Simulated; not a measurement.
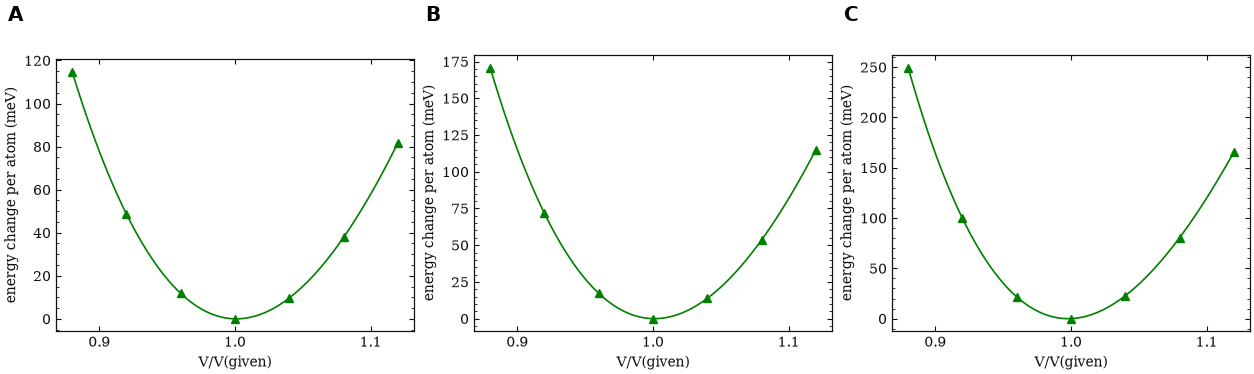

Each panel shows the energy change per atom against V/V(given) for one of these solids: Ir, Pm-3m (No. 221), 16.6 Å³/atom; Nb, P6_3/mmc (No. 194), 18.6 Å³/atom; Zr, P6_3/mmc (No. 194), 23.6 Å³/atom.

Calculation: plane-wave DFT, scalar-relativistic PAW made under PBE with cores redone for the functional, no dispersion; the given relaxed cell is scaled uniformly, energy at zero smearing counts from the unscaled cell, pressure at the given Fermi-Dirac smearing is positive in compression. Level: r2SCAN, spin-polarised. The state reached is without moments.

**Which panel belongs to which solid?**

A is Zr (energy change per atom from 0 meV to 115 meV, V0 23.6 Å³/atom, B0 90.9 GPa); B is Nb (energy change per atom from 0 meV to 171 meV, V0 18.57 Å³/atom, B0 166 GPa); C is Ir (energy change per atom from 0 meV to 249 meV, V0 16.6 Å³/atom, B0 268 GPa).

Timing: 21 timed runs behind this (r2SCAN equation of state) took 13 to 61 s of wall time each (median 30 s), on 2 threads of various Arm Neoverse and Intel Xeon processors. The hosts were shared, and the program was a development build.
